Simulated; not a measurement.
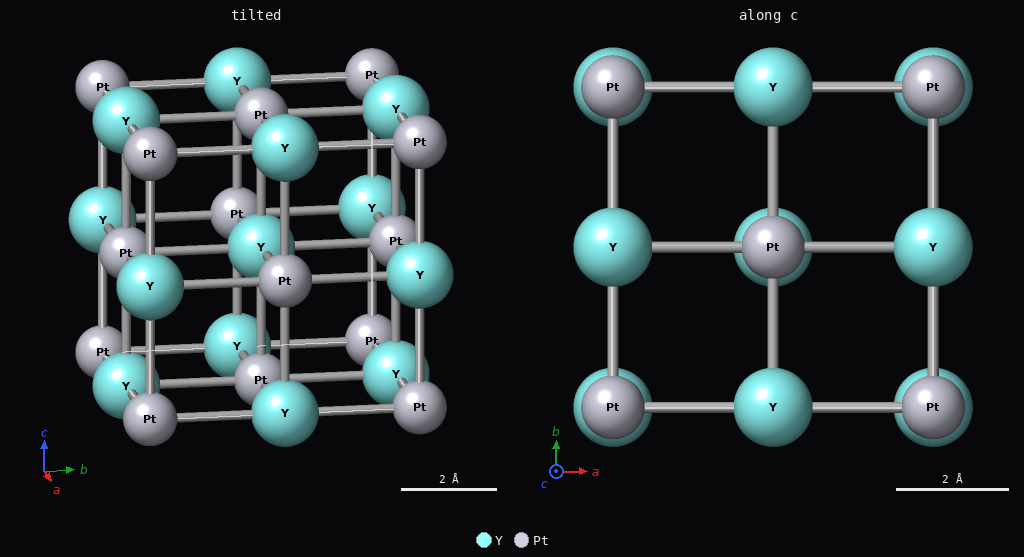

An orthographic ball-and-stick view of the structure, slightly off an axis and along the c axis. The conventional unit cell is outlined; an atom on or near a face, edge or corner is repeated at each equivalent position. Cell: a = 5.77 Å, b = 5.77 Å, c = 5.77 Å, α = 90.00°, β = 90.00°, γ = 90.00°.

Starting structure: a random cell made by a generator, so it need not be a real form of the compound. Earlier steps of the study may have refined or changed the cell and positions. It went into a calculation with the program.

### Give a description of the structure.

The solid is YPt. The structure has Fm-3m (No. 225) symmetry and a face-centred cubic lattice. The prototype is rock salt (NaCl type). With Z = 4, the cell contains 4 Y, 4 Pt. Y sits among six Pt in an octahedral arrangement at about 2.9 Å. Pt is coordinated by six Y in an octahedral arrangement at about 2.9 Å. The bonds build a three-dimensional framework.

All computed values are from the program, DFT PBE, scalar-relativistic, plane waves, PAW. Settings: plane waves up to 420 eV, k-points about 0.12 Å⁻¹ apart, Gaussian smearing of 0.1 eV, no spin polarisation.

### Predict the gap.

No gap: in this calculation bands cross the Fermi level.

### Predict the Bader charges.

Y +1.68 e; Pt -1.68 e.

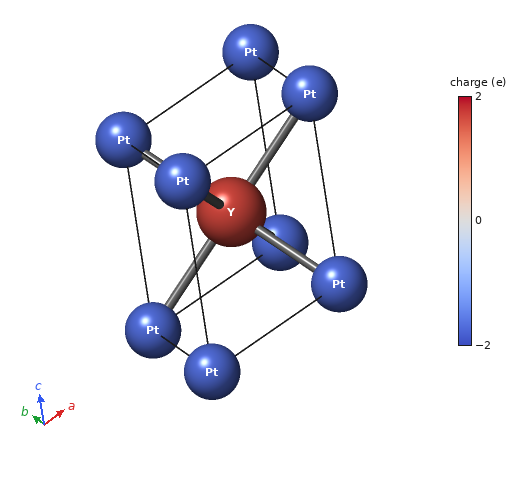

The atoms coloured by those charges. The run's cell of 2 atoms is drawn, so axes and origin can differ from the first picture.

### Does the calculation find this structure at rest?

Yes. All forces vanish to within 0.01 eV/Å. The pressure is 0.0 GPa, close to zero.

Cost: the PBE single point behind this (2 atoms in its input) took 31 s on one thread of Intel Xeon Platinum 8259CL (Skylake/Cascade Lake), with a peak memory of 0.5 GiB. Command: `dft run input.yaml --threads 1 --pin off --max-ram 2048MiB --backend cpu --events-out ev --progress --plain --runs-dir out`. The host was shared with other jobs. The program was a development build.
